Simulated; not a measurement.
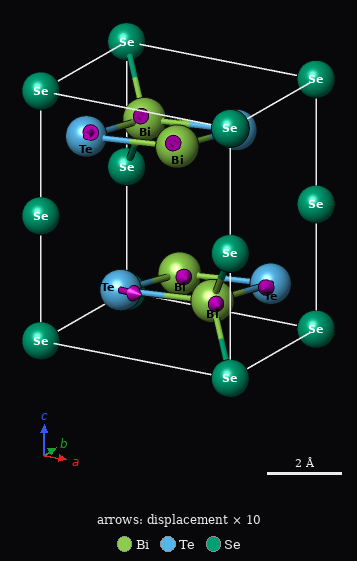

This is a relaxation of crystalline Bi₂Te₂Se (built on the K2P2Pd-63 type type). The starting structure is drawn; purple arrows show the displacements (the part carried along by the change of the cell is left out), 10 times their true length.

Style: ball-and-stick. Shown: the cell of the calculation, slightly off an axis.

Theory: DFT, r2SCAN+rVV10, plane waves, PAW. Settings: plane-wave cutoff 500 eV; k-point mesh 4 × 4 × 4; occupations fermi dirac; smearing width 0.03 eV; no spin polarisation; cell and atoms relaxed; force threshold 0.01 eV/Å; at most 120 steps.

> Describe the change and its energy.

The energy falls by 9.2 meV per atom in 5 accepted moves (6 points after the start). Largest force component: 0.2 eV/Å at the start, 0.0059 eV/Å at the end. Pressure: 0.84 GPa at the start and 0.00 GPa at the end. At 1 point the geometry stayed and the basis and grid were re-selected for the new cell (energy shift of 0.3 meV per atom at most each time). The largest moves relative to the cell, 0.097 Å, are those of Te atoms. Largest moves by element: Te 0.097 Å, Bi 0.090 Å. Se stays in place. The volume changes by +5.1 %, with a = b 7.528 → 7.534 Å (+0.1 %), c 6.958 → 7.217 Å (+3.7 %), γ 118.4° → 117.1°. Among the contacts that change: Bi–Se 2.827 → 2.793 Å, Bi–Te 2.968 → 2.956 Å, Bi–Te 2.890 → 2.880 Å. Among the angles between lasting bonds that change: Se–Bi–Se 75.9° → 80.5°. The space group stays Cmcm (No. 63).

Run time: the r2SCAN+rVV10 relaxation behind this (10 atoms in its input) took 3.7 min on 4 threads of Arm Neoverse V1, with a peak memory of 2.5 GiB. The command was `dft run input.yaml --threads 4 --pin off --max-ram 4608MiB --backend cpu --events-out ev --progress --plain --runs-dir out`. The host was shared with other jobs. The program was a development build.
